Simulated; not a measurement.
System: MgSe, space group P6_3mc (No. 186) (cell built by us, not taken from a database).

Starting cell:
```xyz
4
Lattice="4.2186 0.0000 0.0000 -2.1093 3.6534 0.0000 0.0000 0.0000 6.7864" Properties=species:S:1:pos:R:3 pbc="T T T"
Mg    0.0000    2.4356   -0.0152
Mg    2.1093    1.2178    3.3780
Se    0.0000    2.4356    2.5601
Se    2.1093    1.2178    5.9533
```

Computed with an electronic-structure code: Born effective charges by linear response at the zone centre, in units of the proton charge, Cartesian axes of the given cell; DFT, PBEsol, plane waves, PAW. Level: PBEsol, no spin polarisation.

periodic directions 3; potentials PAW; wave cutoff 420 eV; k mesh 6×6×4.

What does the calculation give for the mean Born effective charge of each atom? The cases: Mg 1; Mg 2; Se 1; Se 2.

All are equal in size, 1.91 e, and the charges add up to 0.00 e. The diagonal components of each atom differ by at most 0.08 e.

```tsv
atom	mean Born effective charge (e)	Born charge xx (e)	Born charge zz (e)
Mg 1	1.905	1.877	1.961
Mg 2	1.905	1.877	1.961
Se 1	-1.905	-1.877	-1.961
Se 2	-1.905	-1.877	-1.961
```

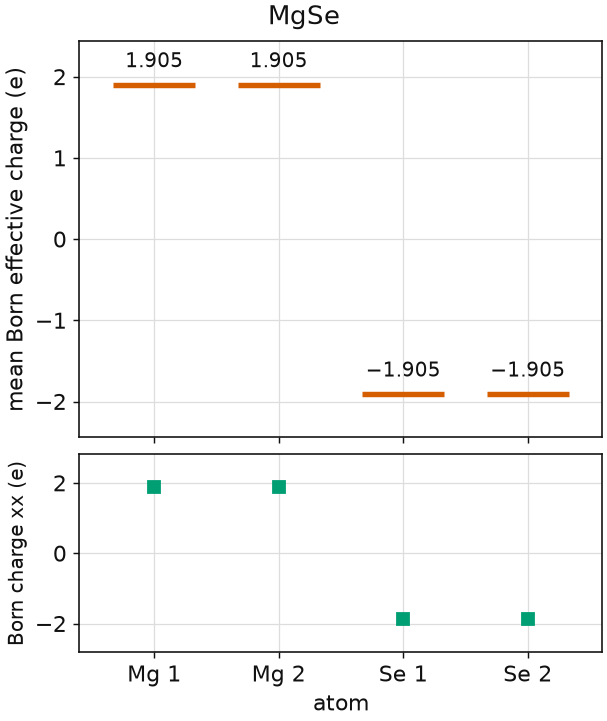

Caveats: response not fully shown to be converged on the k mesh.

Run time: the PBEsol phonon run behind this took 3.9 min of wall time on 2 threads of Arm Neoverse N1, with a peak memory of 1.1 GiB. Command: `dft run input.yaml --threads 2 --pin off --max-ram 2211MiB --backend cpu --events-out ev --progress --plain --runs-dir out`. The host was shared with other jobs. The program was a development build.
